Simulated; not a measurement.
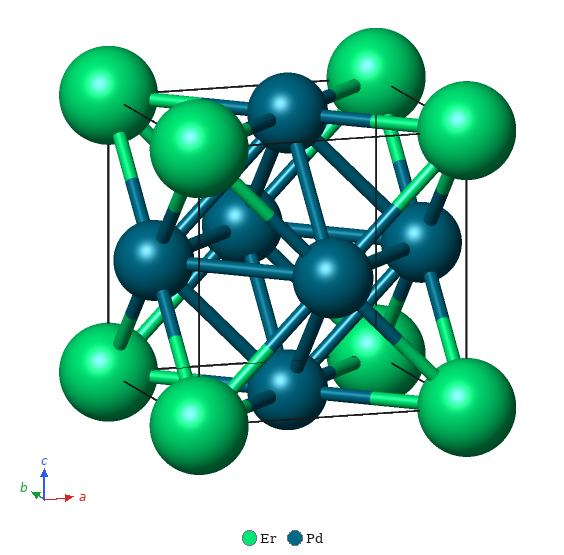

A ball-and-stick rendering, viewed slightly off an axis. The conventional unit cell is outlined; an atom on or near a face, edge or corner is repeated at each equivalent position.

The lattice constants are a = 4.061 Å, b = 4.061 Å, c = 4.061 Å, α = 90.00°, β = 90.00°, γ = 90.00°.

Count the atoms and give the formula.

ErPd3. The cell holds 1 Er, 3 Pd, counting shared atoms by their share.

Which of the 230 space groups is it?

Pm-3m (No. 221), with Er on 1a and Pd on 3c.

Structure type?

Cu₃Au (L1₂) type.

Describe the bonded network.

The bonds build a three-dimensional framework.

The structure comes from a structure type known for this compound. Earlier steps of the study, as a rule a relaxation of our own, may have changed the cell and positions, so they can lie some per cent off the listed ones. A calculation with the program used it as input.

At this level of theory the run's own cell isn't at rest (compressed, at 5 GPa), so its distances can differ from those at equilibrium, the more so the softer the solid.

The run behind this (4 atoms in its input, 2 SCF iterations) needed 4.4 min on 4 threads of Arm Neoverse V2, with a peak memory of 1.3 GiB. Command: `dft run input.yaml --threads 4 --pin off --max-ram 9216MiB --backend cpu --events-out ev --progress --plain --runs-dir out`. The host was shared, so the time is rough. The program was a development build.
